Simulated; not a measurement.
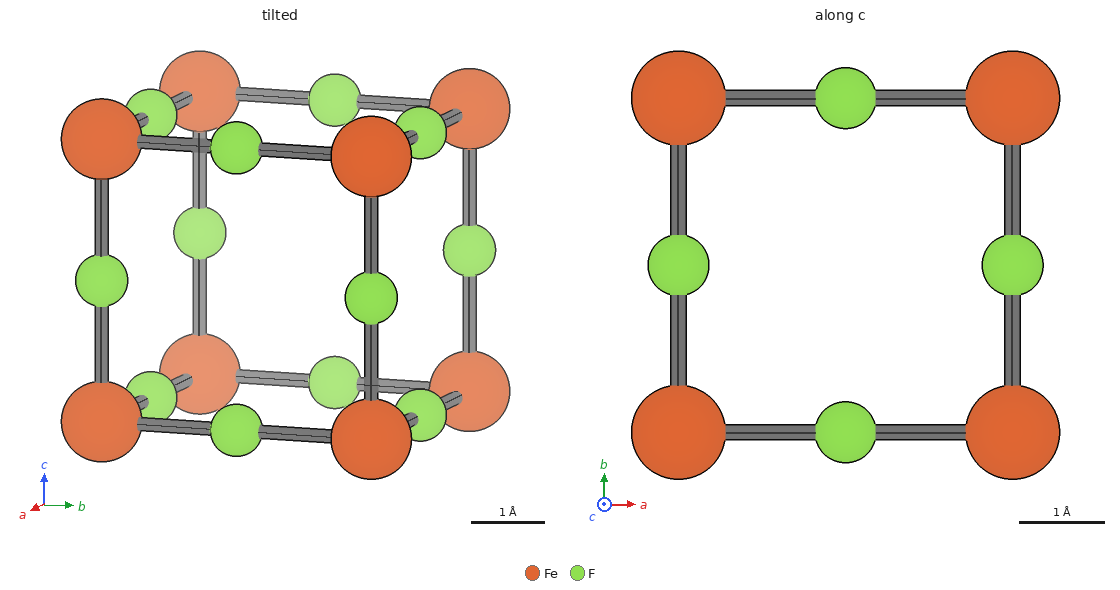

Shown here is a ball-and-stick view of the crystal, taken slightly off an axis and along the c axis. The parallelepiped is the conventional unit cell. Cell: a = 3.94 Å, b = 3.94 Å, c = 3.94 Å, α = 90.00°, β = 90.00°, γ = 90.00°.

Provenance: a generated cell, made by putting these elements into a known structure type (the compound may or may not exist in this form); not relaxed. It was run through an electronic-structure code as a DFT input.

> Notes on the structure:

Formula: FeF$_{3}$. The lattice is primitive cubic and the space group Pm-3m (No. 221). Among the common structure types it is ReO₃ type. The cell comprises 1 formula unit: 1 Fe, 3 F. The neighbours of Fe are six F in an octahedral arrangement at about 2.0 Å. The coordination shell of F holds two Fe in a linear arrangement at about 2.0 Å. The bonds build a three-dimensional framework.

Calculation details: unnamed code, DFT, PAW plane waves, PBE+U; an energy cutoff of 420 eV, k-points about 0.27 Å⁻¹ apart, Fermi-Dirac smearing of 0.044 eV, U_eff = 3.31 eV on Fe d, collinear spins.

> Which atoms carry magnetic moments in this run, and how do they order?

The state reached is antiferromagnetic. Sizes: Fe 4.1 μB; net moment 0.0 μB in the run's cell of 8 atoms.

> Metal or not?

A semiconductor at this level, with a gap of 1.73 eV on the k-mesh.

> Predict the Bader charges.

Fe +2.11 e; F -0.70 e.

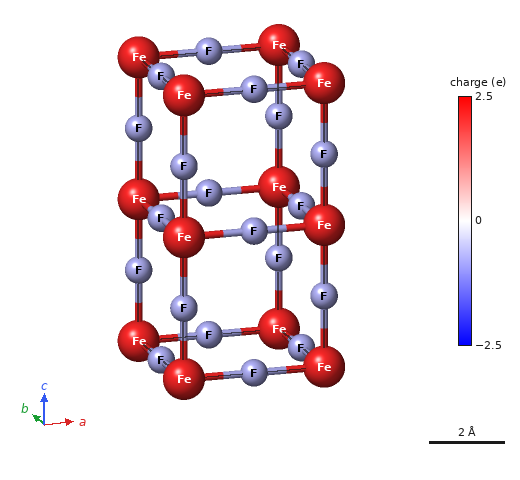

The atoms coloured by those charges. The run's cell of 8 atoms is drawn, so axes and origin can differ from the first picture.

> Can this geometry be taken as optimised?

No. All forces vanish to within 0.01 eV/Å. The pressure is -2.0 GPa, so the cell would contract.

Cost: the run behind this (8 atoms in its input) took 1.8 min (wall time) on one thread (processor not recorded). The program was a development build.
